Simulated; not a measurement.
# The I–V curve of a Re/LiH/Ir junction, part 2 of 5

Aim: the current through Re/LiH/Ir at finite bias, with the potential solved under that bias. The lower electrode is Re hcp(0001), the upper one Ir fcc(111); the barrier is LiH rock salt(111) (Li and Li faces). In the first transport cell, after relaxation, the nearest pair of electrode and barrier is Re–Li at 2.96 Å, at a slant, at the lower face and Ir–Li at 2.76 Å, at a slant, at the upper one. All share a net of side 2.77 Å, which strains the lower electrode by +0.0 %, the upper one by +1.2 % and the barrier by -2.3 %, against typed lattice constants near PBE's. The first steps treat the bulk electrodes alone.

PBE DFT, plane waves, PAW files (the session's first sound run).

So far: Starting point; Layer spacing of the electrode, 2 atoms, electrode Re hcp(0001).

## Step 3: The strained electrode, 3 atoms, electrode Ir fcc(111)

System of this step: Ir. It takes space group R-3m (No. 166, trigonal). The conventional cell has a = 2.770 Å, b = 2.770 Å, c = 6.646 Å, α = 90.00°, β = 90.00°, γ = 120.00°. Ir has 12 Ir at 2.73 to 2.77 Å nearest.

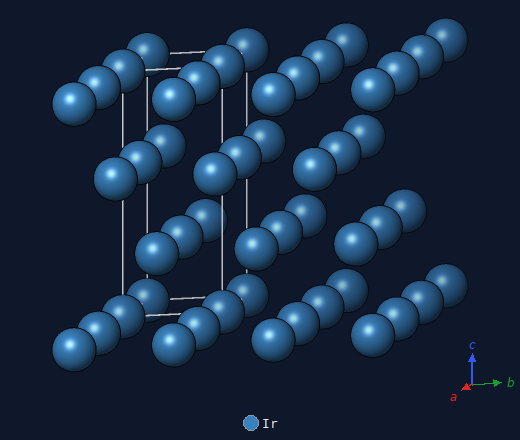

The cell of this step (iridium blue). 3×3×1 cells are drawn. Some periodic images of atoms are drawn too.

The electrode is held to the junction's net and relaxed along the normal; its spacing is used for the ideal lead layers.

input.yaml reads:

```yaml
crystal:
  lattice:
    - [2.77, 0.0, 0.0]
    - [-1.385, 2.3988903685, 0.0]
    - [0.0, 0.0, 6.6456016517]
  atoms:
    - { symbol: Ir, position: [0.0, 0.0, 0.0] }
    - { symbol: Ir, position: [0.3333333333, 0.6666666667, 0.3333333333] }
    - { symbol: Ir, position: [0.6666666667, 0.3333333333, 0.6666666667] }
kpoints:
  mp_grid: { grid: [18, 18, 5] }
scf:
  occupations: { method: fermi_dirac, width: 0.1 }
  max_iter: 150
hamiltonian:
  xc: pbe
relax:
  f_tol: 0.01
  max_steps: 40
  cell: { fix: [a, b, angles] }
```

Launch:

```sh
$ dft run input.yaml --threads 4 --pin off --max-ram 16384MiB --backend cpu --events-out ev --progress --plain --runs-dir out
```

Numbers of over 12 decimals in the logs are rounded to 6 here.

What it wrote:

```text
[...]
Crystal: 3 atoms, lattice volume = 44.160 Å³
Basis set: ecut = 420 eV, 863 PW (Γ), exchange–correlation on 40×40×90 points (8 copies of the dense FFT grid, shifted against one another)
Bands: 31, of which v1, the nominal top of the filled ones, is band 26 counted from 1 (25 counted from 0)
Symmetry: 36 space group operations
[...]
k-points: 165 of 1620
[...]
SCF iter   1: F=—  HF=-35805.941650 eV  |F-HF|=—  |Δ(HF+E_count)|=         —  Δρ=4.00e-3  dr2=9.70e-4  ethr=1.77e-3  ⟨swp⟩=4.9  Hψ=16995  notcnv=0
[...]
SCF iter   6: F=-35805.946803 eV  HF=-35805.946803 eV  |F-HF|=2.33e-10  |Δ(HF+E_count)|=   8.29e-9  Δρ=1.87e-6  dr2=1.16e-9  ethr=6.40e-11  ⟨swp⟩=2.1  Hψ=15325  notcnv=0
SCF 1 converged in 6 iterations: F = -35805.946803 eV  dr2 = 1.16e-9
[...]
relax step   1: F+E_penalty+E_count = -35805.94680318 eV  Δ(F+E_penalty+E_count) = +0.000e0 eV  max|allowed force component| = 1.086e-27 eV/Å  Δτ_max = 0.0000 Å  P = -4.627 GPa  Ω = 44.160 Å³  fix = [a, b, alpha, beta, gamma]  reactions: a -8.034, b -8.034 GPa  (6 SCF iters, dr2 threshold 1.00e-7 eV, accepted)
Crystal: 3 atoms, lattice volume = 44.547 Å³
[...]
SCF iter   6: F=-35805.944797 eV  HF=-35805.944797 eV  |F-HF|=7.28e-12  |Δ(HF+E_count)|=  8.00e-11  Δρ=1.50e-7  dr2=6.98e-12  ethr=1.00e-12  ⟨swp⟩=1.0  Hψ=13281  notcnv=0
SCF 2 converged in 6 iterations: F = -35805.944797 eV  dr2 = 6.98e-12
relax step   2: F+E_penalty+E_count = -35805.94479684 eV  Δ(F+E_penalty+E_count) = +2.006e-3 eV  max|allowed force component| = 1.894e-27 eV/Å  Δτ_max = 0.0000 Å  P = -7.509 GPa  Ω = 44.547 Å³  energy of the carried Pulay correction = -1.918e-4 eV  fix = [a, b, alpha, beta, gamma]  (6 SCF iters, dr2 threshold 3.00e-7 eV, rejected (line search))
Crystal: 3 atoms, lattice volume = 44.306 Å³
[...]
SCF iter   6: F=-35805.947700 eV  HF=-35805.947700 eV  |F-HF|=3.64e-11  |Δ(HF+E_count)|=  2.18e-11  Δρ=1.03e-7  dr2=2.94e-12  ethr=1.00e-12  ⟨swp⟩=5.0  Hψ=21231  notcnv=0
SCF 3 converged in 6 iterations: F = -35805.947700 eV  dr2 = 2.94e-12
relax step   3: F+E_penalty+E_count = -35805.94770036 eV  Δ(F+E_penalty+E_count) = -8.972e-4 eV  max|allowed force component| = 9.774e-29 eV/Å  Δτ_max = 0.0000 Å  P = -5.741 GPa  Ω = 44.306 Å³  energy of the carried Pulay correction = -7.251e-5 eV  fix = [a, b, alpha, beta, gamma]  reactions: a -8.585, b -8.585 GPa  (6 SCF iters, accepted)
[...]
relax step   4: F+E_penalty+E_count = -35805.94770262 eV  Δ(F+E_penalty+E_count) = -2.256e-6 eV  max|allowed force component| = 4.941e-28 eV/Å  Δτ_max = 0.0000 Å  P = -5.715 GPa  Ω = 44.302 Å³  energy of the carried Pulay correction = -7.082e-5 eV  fix = [a, b, alpha, beta, gamma]  reactions: a -8.572, b -8.572 GPa  (6 SCF iters, dr2 threshold 6.84e-9 eV, accepted)
[...]
SCF iter   7: F=-35805.947771 eV  HF=-35805.947771 eV  |F-HF|=7.28e-12  |Δ(HF+E_count)|=  2.18e-11  Δρ=1.32e-9  dr2=7.86e-16  ethr=1.00e-12  ⟨swp⟩=2.0  Hψ=13299  notcnv=0
SCF 5 converged in 7 iterations: F = -35805.947771 eV  dr2 = 7.86e-16
relax step   5: F+E_penalty+E_count = -35805.94777089 eV  Δ(F+E_penalty+E_count) = -6.827e-5 eV  max|allowed force component| = 5.756e-29 eV/Å  Δτ_max = 0.0000 Å  P = -5.718 GPa  Ω = 44.302 Å³  fix = [a, b, alpha, beta, gamma]  reactions: a -8.574, b -8.574 GPa  stress off target by 5.65e-3 GPa on what of the cell is left free  SCF on the basis re-selected at this cell (its energy is not comparable with the rows above)  (7 SCF iters)
[...]
SCF converged after 7 iterations
Free energy (F): -35805.947771 eV
[...]
Internal energy: -35805.850378 eV  (E = F + TS)
E sigma→0 (E₀):  -35805.899074 eV
Entropy (-TS):   -0.097393 eV (-32.464 meV/atom)
Fermi energy:    24.450833 eV
[...]
--- Stress (GPa, compression-positive) ---
       -8.574048      -0.000000      -0.000000
       -0.000000      -8.574048       0.000000
       -0.000000      -0.000000      -0.005651
  P = ⅓ Tr σ = -5.7179 GPa (-57.179 kbar)
--- Relaxed structure (4 steps of the walk, 3 accepted, 1 SCFs on fresh bases) ---
[...]
cell:  # Å, volume = 44.3023 Å³
    - [2.770000, 0, 0]
    - [-1.385000, 2.398890, 0]
    - [0, 0, 6.667084]
  atoms:
    - { symbol: Ir, position: [0, 0, 0] }
    - { symbol: Ir, position: [0.333333, 0.666667, 0.333333] }
    - { symbol: Ir, position: [0.666667, 0.333333, 0.666667] }
```

Wall time 11 s (4 threads of Arm Neoverse V1, shared host); peak memory 0.46 GiB; 44 s of CPU time.

Relaxation path:

```csv
step,energy less that of the first step (eV),largest force component (eV/Å),pressure (GPa),volume (Å³)
1,0.0000,0.0000,-4.63,44.16
2,0.0020,0.0000,-7.51,44.55
3,-0.0009,0.0000,-5.74,44.31
4,-0.0009,0.0000,-5.72,44.30
5*,-0.0010,0.0000,-5.72,44.30
```

Relaxation steps marked * repeat the geometry before them on a plane-wave basis chosen anew for their cell, so energy and pressure can jump there. Relaxation step 2 was tried and not accepted.

The run keeps the 36 symmetry operations that it works with, so distortions that break them were not tested.

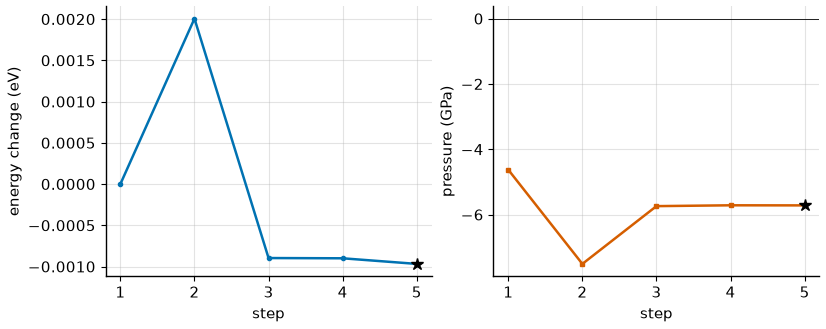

Energy and pressure along the relaxation. Stars mark steps on a basis chosen anew.

```csv
"conventional cell, symmetrised",before,after,change
a (Å),2.770,2.770,+0.0 %
b (Å),2.770,2.770,+0.0 %
c (Å),6.646,6.667,+0.3 %
volume (Å³/atom),14.72,14.77,+0.3 %
```

Final coordinates:

```cif
data_structure
_symmetry_space_group_name_H-M 'P 1'
_symmetry_Int_Tables_number 1
_cell_length_a 2.7700
_cell_length_b 2.7700
_cell_length_c 6.6671
_cell_angle_alpha 90.000
_cell_angle_beta 90.000
_cell_angle_gamma 120.000
_cell_volume 44.30
loop_
_atom_site_label
_atom_site_type_symbol
_atom_site_fract_x
_atom_site_fract_y
_atom_site_fract_z
_atom_site_occupancy
Ir1 Ir 0.00000 0.00000 0.00000 1
Ir2 Ir 0.33333 0.66667 0.33333 1
Ir3 Ir 0.66667 0.33333 0.66667 1
```

This step gave:

```yaml
free_energy: -35805.9478 eV
fermi_energy: 24.45 eV
pressure: -5.718 GPa
```

The cell grew by 0.3 % in volume.

[end of part 2 of 5]

[Logs are printed without paths, hosts, clocks, repeated set-up lines and the standing remarks that a program may print on its own settings, such as how far it seeks lower states.]

[Hosts, paths, dates, database ids (printed as entryN), source tags and the programs' standing remarks are cut or masked in the printed files.]
